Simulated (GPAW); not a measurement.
# MnRh (F-43m) in GPAW: convergence with plane-wave cutoff (eV)

Aim: find how far plane-wave cutoff (eV) must go before the results for MnRh settle, at PBE. This setting moves, with any that are tied to it; all else stays.

Everything below comes from runs of GPAW 26.7.0. Logs are shortened: lines on timing, memory, paths and dates and some standing lists are left out, and cuts for length are marked. The log counts tension as positive stress, the text compression.

## 1. Starting point

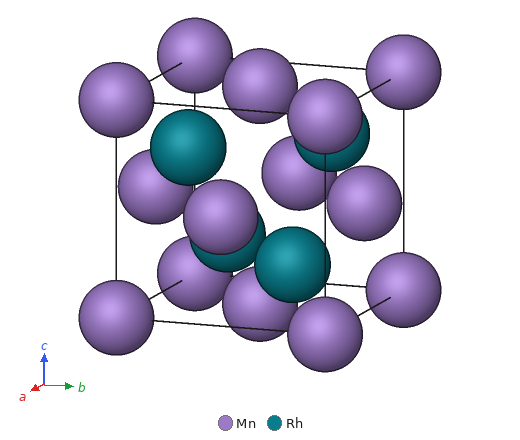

The structure, seen slightly off an axis (manganese light purple, rhodium blue).

The cell was built by a generator and needn't be a form met in nature.

## 2. With plane-wave cutoff (eV) 200

run.py reads:

```python
from ase import Atoms
from ase.dft.bandgap import bandgap
from ase.io import write
from ase.units import GPa
from gpaw import GPAW, PW

atoms = Atoms(['Mn', 'Rh'],
              cell=[[0.0, 2.25207231, 2.25207231],
                    [2.25207231, 0.0, 2.25207231],
                    [2.25207231, 2.25207231, 0.0]],
              scaled_positions=[[0.0, 0.0, 0.0],
                                [0.75, 0.75, 0.75]],
              pbc=True)
atoms.set_initial_magnetic_moments([4.0, 0.6])

calc = GPAW(mode=PW(200),
            xc='PBE',
            kpts={'size': (8, 8, 8), 'gamma': True},
            occupations={'name': 'fermi-dirac', 'width': 0.05},
            nbands=28,
            convergence={'density': 1e-05, 'energy': 1e-05},
            maxiter=100,
            txt='gpaw.txt')
atoms.calc = calc
energy = atoms.get_potential_energy()
forces = atoms.get_forces()
stress = atoms.get_stress()
calc.write('gs.gpw')
write('result.traj', atoms)
print(f'Energy: {energy:.6f} eV')
print('Forces (eV/A):')
print(forces.round(4))
print('Stress (GPa):', (stress / GPa).round(3))
print('Moments:', calc.get_magnetic_moments().round(3))
print('Fermi level:', round(calc.get_fermi_level(), 4), 'eV')
print(f'Gap: {bandgap(calc)[0]:.4f} eV, direct: {bandgap(calc, direct=True)[0]:.4f} eV')
```

Potentials or basis: GPAW PAW data sets (gpaw-data 1.2.1), pw.

On the command line:

```bash
> OMP_NUM_THREADS=1 python run.py
```

gpaw.txt:

```text
__  _  _
 | _ |_)|_||  |
 |__||  | ||/\| - 26.7.0

Input parameters:
  mode=PW(ecut=200.0),
  convergence={'density': 1e-05, 'energy': 1e-05},
  kpts=MonkhorstPack(size=(8, 8, 8), gamma=True),
  maxiter=100,
  nbands=28,
  occupations=Occupations(name='fermi-dirac', width=0.05),
  xc=XC(name='PBE')

Diagonalizing LCAO Hamiltonian
Converting LCAO to pw mode

                  Rh

       Mn

Atoms  # Å, Bohr magnetons
|   | symbol |        x |        y |        z |    initial magnetic moments |
|---|--------|----------|----------|----------|-----------------------------|
| 0 |     Mn | 0.000000 | 0.000000 | 0.000000 | ( 0.0000,  0.0000,  4.0000) |
| 1 |     Rh | 3.378108 | 3.378108 | 3.378108 | ( 0.0000,  0.0000,  0.6000) |

Unit cell  # Å
| periodic |        x |        y |        z |  lengths |    angles |
|----------|----------|----------|----------|----------|-----------|
|      yes | 0.000000 | 2.252072 | 2.252072 | 3.184911 | 60.000000 |
|      yes | 2.252072 | 0.000000 | 2.252072 | 3.184911 | 60.000000 |
|      yes | 2.252072 | 2.252072 | 0.000000 | 3.184911 | 60.000000 |

Number of symmetries: 24
Symmetry operations  # r_c * U_cc + t_c -> r_c
|    | kind |            matrix            |
|----|------|------------------------------|
|  0 |  E   |  1, 0, 0,  0, 1, 0,  0, 0, 1 |
|  1 |  σ   |  1, 0, 0,  0, 0, 1,  0, 1, 0 |
|  2 |  σ   |  1, 0,-1,  0, 1,-1,  0, 0,-1 |
|  3 |  C3  |  1, 0,-1,  0, 0,-1,  0, 1,-1 |
|  4 |  C3  |  1,-1, 0,  0,-1, 1,  0,-1, 0 |
|  5 |  σ   |  1,-1, 0,  0,-1, 0,  0,-1, 1 |
|  6 |  σ   |  0, 1, 0,  1, 0, 0,  0, 0, 1 |
|  7 |  C3  |  0, 1, 0,  0, 0, 1,  1, 0, 0 |
|  8 |  C2  |  0, 1,-1,  1, 0,-1,  0, 0,-1 |
|  9 |  S4  |  0, 1,-1,  0, 0,-1,  1, 0,-1 |
| 10 |  C3  |  0, 0, 1,  1, 0, 0,  0, 1, 0 |
| 11 |  σ   |  0, 0, 1,  0, 1, 0,  1, 0, 0 |
| 12 |  S4  |  0, 0,-1,  1, 0,-1,  0, 1,-1 |
| 13 |  C3  |  0, 0,-1,  0, 1,-1,  1, 0,-1 |
| 14 |  S4  |  0,-1, 1,  1,-1, 0,  0,-1, 0 |
| 15 |  C2  |  0,-1, 1,  0,-1, 0,  1,-1, 0 |
| 16 |  C3  |  0,-1, 0,  1,-1, 0,  0,-1, 1 |
| 17 |  S4  |  0,-1, 0,  0,-1, 1,  1,-1, 0 |
| 18 |  S4  | -1, 1, 0, -1, 0, 1, -1, 0, 0 |
| 19 |  C3  | -1, 1, 0, -1, 0, 0, -1, 0, 1 |
| 20 |  C3  | -1, 0, 1, -1, 1, 0, -1, 0, 0 |
| 21 |  S4  | -1, 0, 1, -1, 0, 0, -1, 1, 0 |
| 22 |  σ   | -1, 0, 0, -1, 1, 0, -1, 0, 1 |
| 23 |  C2  | -1, 0, 0, -1, 0, 1, -1, 1, 0 |

BZ-sampling:
  Number of BZ points: 512
  Number of IBZ points: 29

  Monkhorst-Pack size: [8, 8, 8]
  Monkhorst-Pack shift: [0.0625, 0.0625, 0.0625]

K-points  # in reciprocal-cell coordinates
|     |                                coordinates |     weight |
|-----|--------------------------------------------|------------|
|   0 | (  0.00000000,   0.00000000,   0.00000000) | 0.00195312 |
|   1 | (  0.12500000,   0.12500000,   0.00000000) | 0.01171875 |
|   2 | (  0.12500000,   0.12500000,   0.12500000) | 0.01562500 |
|   3 | (  0.25000000,   0.12500000,   0.12500000) | 0.02343750 |
|   4 | (  0.25000000,   0.25000000,   0.00000000) | 0.01171875 |
|   5 | (  0.25000000,   0.25000000,   0.12500000) | 0.04687500 |
|   6 | (  0.25000000,   0.25000000,   0.25000000) | 0.01562500 |
|   7 | (  0.37500000,   0.25000000,  -0.37500000) | 0.04687500 |
|   8 | (  0.37500000,   0.25000000,   0.12500000) | 0.04687500 |
|   9 | (  0.37500000,   0.25000000,   0.25000000) | 0.04687500 |
| ... |                                            |            |
|  28 | (  0.50000000,   0.50000000,   0.50000000) | 0.00781250 |

Plane wave coefficients: 156
Cutoff: 200.0 eV

Spin-components: 2 (collinear spins)
Bands:           28
Projectors:      12
Spin-degeneracy: 1
Datatype:        complex128

Parallelization:
  kpt:    1
  domain: 1
  band:   1

Density:
  Valence electrons: 30.0
  Components: 2
  Grid points: [12 12 12]
  Charge: 0.0  # |e|

Potential:
  Grid points: [12 12 12]

species:
  Mn:
    name:    Manganese
    Z:       25.0
    valence: 15
    core:    10
    charge:  0.0  # [|e|]
    compensation charges:
      type: gauss
      rc: 0.38  # [Å]
      lmax: 2
    cutoffs:
      filter: 2.14  # [Å]
      core: 0.86  # [Å]
    projectors
    | kind |    occ | energy [eV] | rcut [Å] |
    |------|--------|-------------|----------|
    |   3s |  2.000 |     -85.859 |    1.275 |
    |   4s |  2.000 |      -5.106 |    1.275 |
    |   3p |  6.000 |     -54.597 |    1.281 |
    |   4p |  0.000 |      -1.371 |    1.281 |
    |   3d |  5.000 |      -6.771 |    1.138 |
    |    d |        |      20.441 |    1.138 |

    Using partial waves for Mn as LCAO basis

  Rh:
    name:    Rhodium
    Z:       45.0
    valence: 15
    core:    30
    charge:  0.0  # [|e|]
    compensation charges:
      type: gauss
      rc: 0.38  # [Å]
      lmax: 2
    cutoffs:
      filter: 2.48  # [Å]
      core: 2.35  # [Å]
    projectors
    | kind |    occ | energy [eV] | rcut [Å] |
    |------|--------|-------------|----------|
    |   5s |  1.000 |      -4.297 |    1.270 |
    |   4p |  6.000 |     -50.429 |    1.381 |
    |   5p |  0.000 |      -0.852 |    1.381 |
    |   4d |  8.000 |      -5.942 |    1.244 |
    |    s |        |      22.915 |    1.270 |
    |    d |        |      21.270 |    1.244 |

    Using partial waves for Rh as LCAO basis

Reference energy: -161648.735073  # eV

eigensolver:
  PPCG
  Converge bands: occupied
  niter=2

density mixing:
  MSR1-Mixer
  Pratt-step length: 0.05
  Maximum mixing coefficient: 0.75
  Old densities: 10
  SVD Regularization: 0.005
  Good broyden scale: 1.0
  Trust region scale: 1.0
  Backstep threshold: 4.0
  History deletion threshold: 6.0
  Fourier metric: weight=20.0, sigma=0.015

occupation numbers:
  Fermi-Dirac:
    width: 0.0500  # eV

poisson solver:
  ecut: 1600.0  # eV

xc functional:
  name: PBE with 2 nearest neighbor stencil

convergence criteria:
- Maximum integral of absolute [dens]ity change: 1e-05 electrons / valence electron
- Maximum [total energy] change in last 3 cyles: 1e-05 eV / valence electron
- Maximum integral of absolute [eigenst]ate change: 4e-08 eV^2 / valence electron
maximum number of iterations: 100

SCF iterations
|iter     | |      energy | eigst |  dens |  magmom |
|---------|-|-------------|-------|-------|---------|
|iter:   1| |   -7.406583 | -0.51 |       |  +4.6032|
|iter:   2| |   -7.241348 | -3.45 | -0.80 |  +4.4491|
|iter:   3| |   -7.909963 | -3.06 | -0.86 |  +3.1663|
|iter:   4| |   -8.699742 | -2.41 | -0.97 |  +1.4263|
|iter:   5| |   -8.468970 | -3.00 | -1.27 |  +0.7053|
|iter:   6| |   -8.557210 | -3.88 | -1.62 |  +0.1643|
|iter:   7| |   -8.555513 | -3.55 | -1.79 |  -0.4601|
|iter:   8| |   -8.579815 | -4.38 | -1.86 |  -0.0289|
|iter:   9| |   -8.580021 | -5.48 | -2.73 |  +0.0085|
|iter:  10| |   -8.580088c| -6.72 | -3.31 |  -0.0044|
|iter:  11| |   -8.580097c| -7.20 | -3.75 |  +0.0035|
|iter:  12| |   -8.580099c| -8.52c| -3.89 |  +0.0013|
|iter:  13| |   -8.580100c| -7.58c| -4.37 |  +0.0000|
|iter:  14| |   -8.580100c| -9.17c| -5.69c|  -0.0000|

Converged in 14 steps
Energy contributions relative to reference atoms: (reference = -161648.735073)

Energy contributions:
  Kinetic:         101.276934
  Coulomb:         -83.411654
  Zero:              0.435306
  External:          0.000000
  Xc:              -26.877947
  Entropy:          -0.005477
  Spinorbit:         0.000000
  ----------------------------
  Free energy:      -8.582838
  Extrapolated:     -8.580100

dipole moment: (-5.415960, -5.415960, -5.415960)  # |e|*Ang

Total magnetic moment: (0.000000, 0.000000, -0.000005)

Local magnetic moments
|        x |        y |         z |
|----------|----------|-----------|
| 0.000000 | 0.000000 | -0.000002 |  # Mn   0
| 0.000000 | 0.000000 |  0.000004 |  # Rh   1

Fermi level: 13.280
Eigenvalues  # (at kpt = [0.000, 0.000, 0.000])
| band index |      eig [eV] | occ [0-1] |      eig [eV] | occ [0-1] |
|------------|---------------|-----------|---------------|-----------|
|          0 |       -66.034 |     1.000 |       -66.034 |     1.000 |
|        ... |               |           |               |           |
|          8 |         6.953 |     1.000 |         6.953 |     1.000 |
|          9 |         6.953 |     1.000 |         6.953 |     1.000 |
|         10 |         8.025 |     1.000 |         8.025 |     1.000 |
|         11 |         8.025 |     1.000 |         8.025 |     1.000 |
|         12 |         8.025 |     1.000 |         8.025 |     1.000 |
|         13 |        12.792 |     1.000 |        12.792 |     1.000 |
[... 8 lines left out ...]
|         22 |        33.529 |     0.000 |        33.529 |     0.000 |
|         23 |        33.533 |     0.000 |        33.533 |     0.000 |
|        ... |               |           |               |           |
|         27 |        39.591 |     0.000 |        39.591 |     0.000 |

No gap
No difference between direct/indirect transitions

Forces  # eV/Ang
|        x |        y |        z |
|----------|----------|----------|
|  0.00000 | -0.00000 | -0.00000 |  # Mn   0
| -0.00000 |  0.00000 |  0.00000 |  # Rh   1

Stress tensor  # eV/Ang^3
|         x |         y |         z |
|-----------|-----------|-----------|
| -0.884993 | -0.000000 | -0.000000 |
| -0.000000 | -0.884993 |  0.000000 |
| -0.000000 |  0.000000 | -0.884993 |

# Writing to gs.gpw (mode='')
```

It took 9.2 s on 1 thread of Intel Xeon 6975P-C (Granite Rapids), shared host; peak memory 0.13 GiB.

Results:

* Free energy: -8.5828 eV
* Pressure: 141.8 GPa
* Band gap on the k mesh: none (metal or under the smearing width)
* Net moment: 0.00 μB per cell

## 3. With plane-wave cutoff (eV) 250

run.py, as its differences from that of step 2:

```diff
@@ -15,3 +15,3 @@
 
-calc = GPAW(mode=PW(200),
+calc = GPAW(mode=PW(250),
             xc='PBE',
```

Potentials or basis: GPAW PAW data sets (gpaw-data 1.2.1), pw.

On the command line:

```bash
> OMP_NUM_THREADS=1 python run.py
```

It took 10 s on 1 thread of Intel Xeon 6975P-C (Granite Rapids), shared host; peak memory 0.13 GiB.

What came out:

```yaml
Free_energy: -9.4487 eV
Pressure: 162.6 GPa
Band_gap_on_the_k_mesh: none (metal or under the smearing width)
Net_moment: 0.00 μB per cell
```

## 4. With plane-wave cutoff (eV) 300

run.py, as its differences from that of step 3:

```diff
@@ -15,3 +15,3 @@
 
-calc = GPAW(mode=PW(250),
+calc = GPAW(mode=PW(300),
             xc='PBE',
```

On the command line:

```bash
> OMP_NUM_THREADS=1 python run.py
```

It took 12 s on 1 thread of Intel Xeon 6975P-C (Granite Rapids), shared host; peak memory 0.14 GiB.

What came out:

| Property | Result |
| --- | --- |
| Free energy | -9.8419 eV |
| Pressure | 164.4 GPa |
| Band gap on the k mesh | none (metal or under the smearing width) |
| Net moment | 0.00 μB per cell |

## 5. With plane-wave cutoff (eV) 350

run.py, as its differences from that of step 4:

```diff
@@ -15,3 +15,3 @@
 
-calc = GPAW(mode=PW(300),
+calc = GPAW(mode=PW(350),
             xc='PBE',
```

On the command line:

```bash
> OMP_NUM_THREADS=1 python run.py
```

Run time: 12 s. Hardware: 1 thread of Intel Xeon 6975P-C (Granite Rapids), shared host; peak memory 0.14 GiB.

Results:

- Free energy: -10.0696 eV
- Pressure: 166.7 GPa
- Band gap on the k mesh: none (metal or under the smearing width)
- Net moment: 0.00 μB per cell

## 6. With plane-wave cutoff (eV) 400

run.py, as its differences from that of step 5:

```diff
@@ -15,3 +15,3 @@
 
-calc = GPAW(mode=PW(350),
+calc = GPAW(mode=PW(400),
             xc='PBE',
```

Potentials or basis: GPAW PAW data sets (gpaw-data 1.2.1), pw.

On the command line:

```bash
> OMP_NUM_THREADS=1 python run.py
```

It took 14 s on 1 thread of Intel Xeon 6975P-C (Granite Rapids), shared host; peak memory 0.14 GiB.

Results:

- Free energy: -10.1766 eV
- Pressure: 169.2 GPa
- Band gap on the k mesh: none (metal or under the smearing width)
- Net moment: 0.00 μB per cell

## 7. With plane-wave cutoff (eV) 500

run.py, as its differences from that of step 6:

```diff
@@ -15,3 +15,3 @@
 
-calc = GPAW(mode=PW(400),
+calc = GPAW(mode=PW(500),
             xc='PBE',
```

On the command line:

```bash
> OMP_NUM_THREADS=1 python run.py
```

Run time: 24 s. Hardware: 1 thread of Intel Xeon 6975P-C (Granite Rapids), shared host; peak memory 0.16 GiB.

The run converged. Its results:

| Property | Result |
| --- | --- |
| Free energy | -10.2263 eV |
| Pressure | 171.2 GPa |
| Band gap on the k mesh | none (metal or under the smearing width) |
| Net moment | 0.00 μB per cell |

## 8. With plane-wave cutoff (eV) 600

run.py, as its differences from that of step 7:

```diff
@@ -15,3 +15,3 @@
 
-calc = GPAW(mode=PW(500),
+calc = GPAW(mode=PW(600),
             xc='PBE',
```

On the command line:

```bash
> OMP_NUM_THREADS=1 python run.py
```

Wall time 24 s (1 thread of Intel Xeon 6975P-C (Granite Rapids), shared host); peak memory 0.17 GiB.

The run converged. Its results:

- Free energy: -10.2295 eV
- Pressure: 171.4 GPa
- Band gap on the k mesh: none (metal or under the smearing width)
- Net moment: 0.00 μB per cell

## 9. With plane-wave cutoff (eV) 800

run.py, as its differences from that of step 8:

```diff
@@ -15,3 +15,3 @@
 
-calc = GPAW(mode=PW(600),
+calc = GPAW(mode=PW(800),
             xc='PBE',
```

Potentials or basis: GPAW PAW data sets (gpaw-data 1.2.1), pw.

On the command line:

```bash
> OMP_NUM_THREADS=1 python run.py
```

Run time: 37 s. Hardware: 1 thread of Intel Xeon 6975P-C (Granite Rapids), shared host; peak memory 0.2 GiB.

It converged, with:

* Free energy: -10.2301 eV
* Pressure: 171.4 GPa
* Band gap on the k mesh: none (metal or under the smearing width)
* Net moment: 0.00 μB per cell

## 10. With plane-wave cutoff (eV) 1000

run.py, as its differences from that of step 9:

```diff
@@ -15,3 +15,3 @@
 
-calc = GPAW(mode=PW(800),
+calc = GPAW(mode=PW(1000),
             xc='PBE',
```

On the command line:

```bash
> OMP_NUM_THREADS=1 python run.py
```

Wall time 43 s (1 thread of Intel Xeon 6975P-C (Granite Rapids), shared host); peak memory 0.23 GiB.

The run converged. Its results:

```yaml
Free_energy: -10.2302 eV
Pressure: 171.4 GPa
Band_gap_on_the_k_mesh: none (metal or under the smearing width)
Net_moment: 0.00 μB per cell
```

## 11. Summary

| plane-wave cutoff (eV) | energy less the tightest run, at zero smearing (meV/atom) | pressure (GPa) | SCF cycles | CPU time (s) | peak memory (GiB) |
| --- | --- | --- | --- | --- | --- |
| 200 | 823.67 | 141.79 | 14 | 9.2 | 0.13 |
| 250 | 390.73 | 162.61 | 14 | 10 | 0.13 |
| 300 | 194.12 | 164.35 | 14 | 12 | 0.14 |
| 350 | 80.30 | 166.73 | 14 | 12 | 0.14 |
| 400 | 26.80 | 169.17 | 14 | 14 | 0.14 |
| 500 | 1.94 | 171.22 | 14 | 24 | 0.16 |
| 600 | 0.35 | 171.42 | 14 | 24 | 0.17 |
| 800 | 0.06 | 171.43 | 14 | 37 | 0.2 |
| 1000 | 0.00 | 171.44 | 14 | 43 | 0.23 |

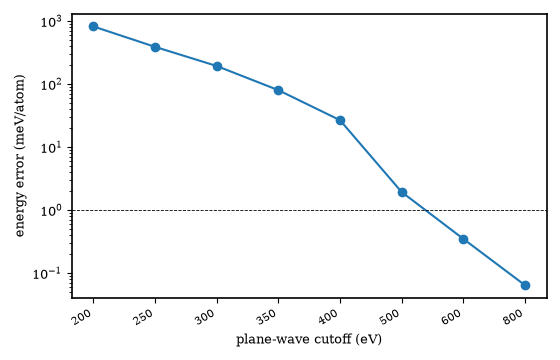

Size of the energy error against the tightest run, which is left out; errors under 0.01 meV/atom are drawn at 0.01, and the dashed line marks 1 meV/atom.

Against the tightest run, the energy stays within 1 meV/atom from 600 on; the pressure stays within 0.1 GPa from 600 on. The tightest run that finished is the yardstick and may itself not be fully converged.

Caveats: the starting moments collapsed, and a magnetic state may lie lower; a pressure of tens of GPa on the cell as given is suspect, and the run, the potentials or the cell itself is likely at fault.
